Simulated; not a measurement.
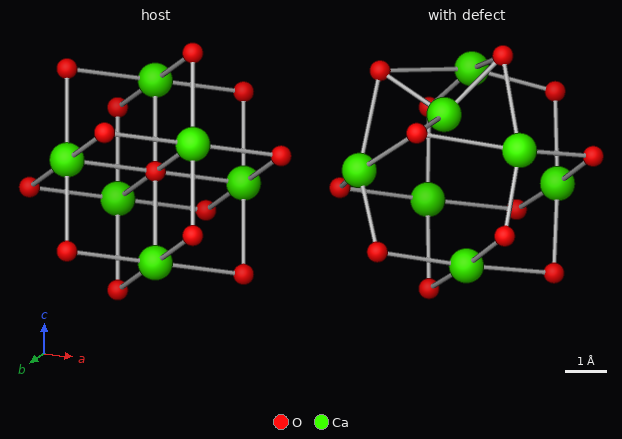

Left: perfect CaO. Right: the same region with one point defect, after relaxing the atoms in a supercell of 64 sites. The picture is a ball-and-stick view of the atoms within 3.8 Å of one point, seen from a free direction.

Level of theory: DFT, PBEsol, PAW, plane waves. Settings: plane-wave cutoff 420 eV; k-point mesh 1 × 1 × 1; mesh shifted by (0.25, 0.25, 0.25); collinear spin. Fermi-Dirac smearing of 0.01 eV. A uniform background neutralises the charged cell. The axes drawn are those of the host's conventional cell.

Question: Which defect is it?

Answer: An oxygen atom is replaced by calcium.

The charge state of the cell is +3.

Question: What does the relaxation do around it?

Answer: In the host the O atom has 6 Ca at 2.38 Å; the Ca atom ends with 3 O at 2.10 Å. Of the host's atoms, a calcium atom moves furthest from its site, by 0.54 Å. The Ca atom itself moves about 1.80 Å from where it was put, the exact value depending on how a shift of the host is counted. The cell's net moment is 1.00 μB.

Limits of the set-up: the cell is charged, on a uniform background, and energies carry no finite-size correction.

Cost: the PBEsol relaxation behind this (64 atoms in its input) needed 11 s of wall time on one NVIDIA GB200 GPU, with 8 threads of Arm Neoverse V2. Launch command: `dft run in.yaml --threads 8 --pin off --max-ram 118750MiB --runs-dir r --events-out ev --progress --plain --backend cuda --devices 0, --max-vram 170GiB`. The machine was shared, and the program was a development build.
